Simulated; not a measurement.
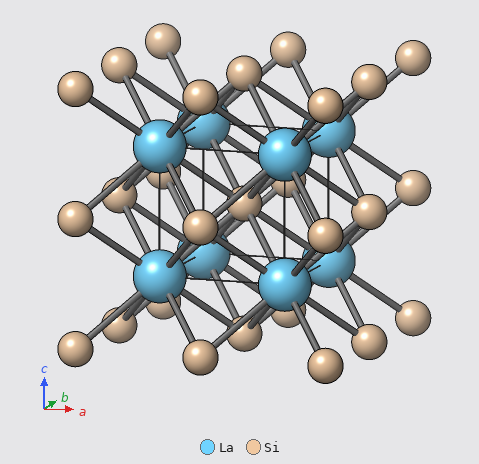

Drawn in the ball-and-stick manner and seen slightly off an axis. Thin lines show the conventional unit cell, with boundary atoms drawn in all their periodic places. Bonded neighbours in the next cells are drawn too. Cell: a = 3.72 Å, b = 3.72 Å, c = 3.72 Å, α = 90.00°, β = 90.00°, γ = 90.00°.

Its origin is a structure type filled with these elements by a generator (whether the compound takes this form wasn't checked). Earlier steps of the study may have refined or changed the cell and positions. It went into a calculation with the program.

Q: Describe the arrangement of the atoms.

A: Its composition is LaSi. The atoms follow space group Pm-3m (No. 221); the Bravais lattice is primitive cubic. Its structure type: caesium chloride (CsCl, B2) type. With Z = 1, the cell contains 1 La, 1 Si. The La atoms are each bonded to eight Si in a cubic arrangement at about 3.2 Å. Each Si is bonded to eight La in a cubic arrangement at about 3.2 Å. The bonds build a three-dimensional framework.

All computed values are from DFT PBE, scalar-relativistic, plane waves, PAW. Settings: plane-wave cutoff 420 eV, a 16×16×16 mesh of k-points, Gaussian smearing of 0.1 eV, no spin polarisation.

Q: Predict the gap.

A: No gap: in this calculation bands cross the Fermi level.

Q: How are the electrons shared out in a Bader analysis?

A: La +1.23 e; Si -1.23 e.

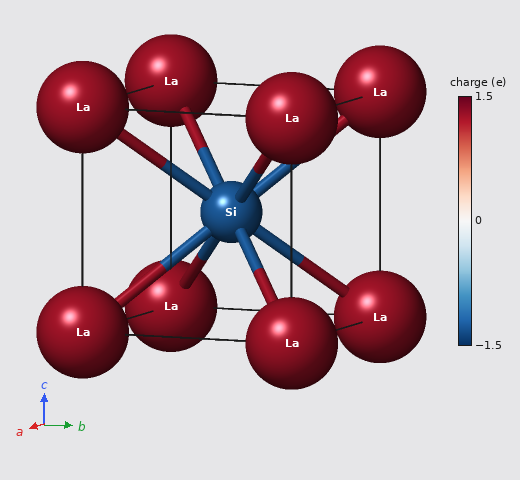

The atoms coloured by those charges. The run's cell of 2 atoms is drawn.

Q: Has the structure come to rest?

A: Yes. All forces vanish to within 0.01 eV/Å. The pressure is 0.0 GPa, close to zero.

Run time: the PBE single point behind this (2 atoms in its input) took 40 s on one thread of Arm Neoverse N1, with a peak memory of 0.4 GiB. Command: `dft run input.yaml --threads 1 --pin off --max-ram 2048MiB --backend cpu --events-out ev --progress --plain --runs-dir out`. The host was shared, and the program was a development build.
